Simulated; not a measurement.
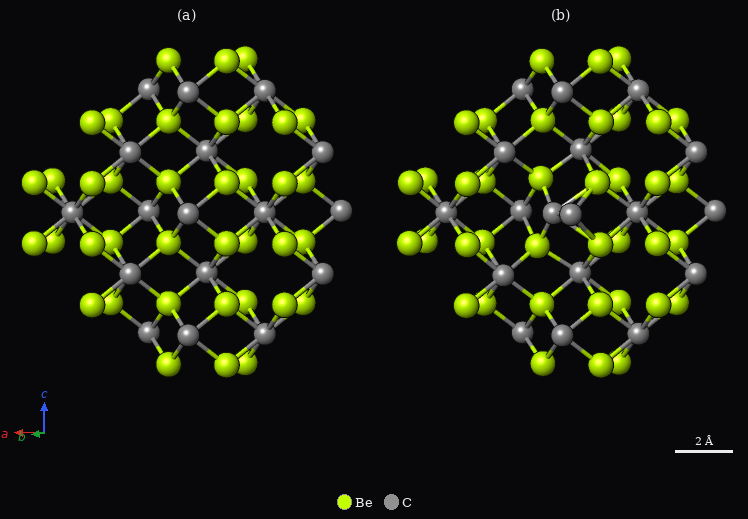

Left: perfect Be₂C. Right: the same region with one point defect, after relaxing the atoms in a supercell of 96 sites. A ball-and-stick model of the atoms within 6.0 Å of one point, in a slice 3.4 Å thick across the line of sight, seen from a free direction.

All numbers below come from DFT, PBEsol, PAW, plane waves. (plane-wave cutoff 420 eV; k-point mesh 1 × 1 × 1; mesh shifted by (0.25, 0.25, 0.25); no spin polarisation) Fermi-Dirac smearing of 0.01 eV. The axes drawn are those of the host's conventional cell.

**What kind of defect was made?**

An extra carbon atom is put between the host's atoms (an interstitial).

The charge state of the cell is 0.

**What does the relaxation do around it?**

The C atom starts at a place that has, in the undisturbed host, about 8 Be at 1.86 to 1.87 Å, 6 C at 2.15 to 2.16 Å around it and ends with 1 C at 1.35 Å. Of the host's atoms, a carbon atom moves furthest from its site, by 0.68 Å. The C atom itself moves about 1.72 Å from where it was put, the exact value depending on how a shift of the host is counted.

Timing: the PBEsol relaxation behind this (97 atoms in its input) needed 2.2 min of wall time on 7 threads of Arm Neoverse V2. The command was `dft run in.yaml --threads 7 --pin off --max-ram 13300MiB --runs-dir r --events-out ev --progress --plain`. The machine was shared, and the program was a development build.
